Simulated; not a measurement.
System: layered hexagonal BN, space group P6_3/mmc, 4 atoms in the cell, relaxed with r2SCAN; a = 2.501 Å, c = 6.893 Å (hexagonal axes). Starting point: PBE, built-in PAW set, no spin polarisation, no spin-orbit coupling, 6×6×2 k mesh, 420 eV cutoff, fixed occupations. Many-body step: G0W0 with empty bands 60, screening cutoff 80 eV and frequency treatment contour deformation.

In PBE the smallest gap over these k points is 4.34 eV, with direct gaps of 4.66 eV at H, 4.86 eV at M and 4.86 eV at K.

### What does G0W0 give?

Over the k points that were corrected, the smallest gap goes from 4.34 eV in PBE (H to M) to 5.80 eV in G0W0 (H to M), a change of +1.46 eV (+33 %). Counted from the valence top, the lowest empty level moves by +1.61 eV at H, +1.46 eV at M and +1.66 eV at K; over the 10 points that were corrected the shifts run from +0.87 to +1.69 eV: a spread of 0.82 eV on a mean of 1.40 eV, so one scissor shift doesn't describe this level. Only two empty levels a point were corrected, so a higher one could drop under them. The top filled level also moves against the valence top, by −0.18 eV at (0.17, 0.33, −0.50). The quasiparticle weight (renormalisation factor) lies between 0.78 and 0.84 for the top filled and first empty levels.

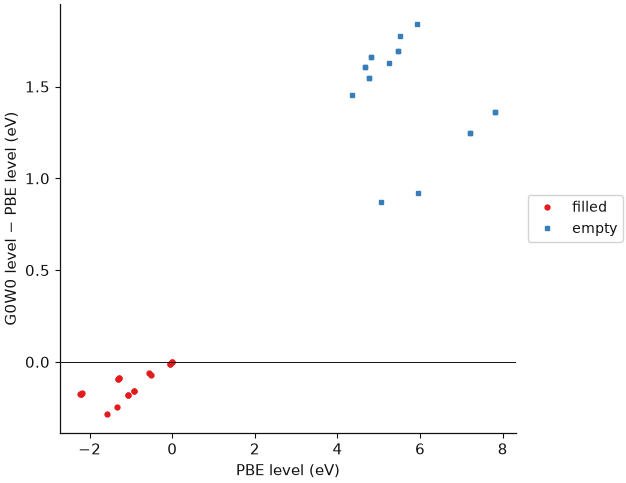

Change of each level from PBE to G0W0 against its PBE energy, both sets counted from their own valence top.

```csv
k point,PBE direct gap (eV),G0W0 direct gap (eV)
H,4.66,6.27
M,4.86,6.38
K,4.86,6.53
```

The k mesh is coarse (spacing up to 0.48 Å⁻¹), so the values aren't converged. Bands, cutoffs and mesh are finite, so these values aren't at the basis limit.

Time and hardware: the run behind this (4 atoms in its input) took 5.5 s of wall time on 2 threads of Arm Neoverse V1, with a peak memory of 0.27 GiB. Command: `dft run input.yaml --threads 2 --pin off --max-ram 3686MiB --backend cpu --events-out ev --progress --plain --runs-dir out`. The host was shared, so the time is rough. The program was a development build.
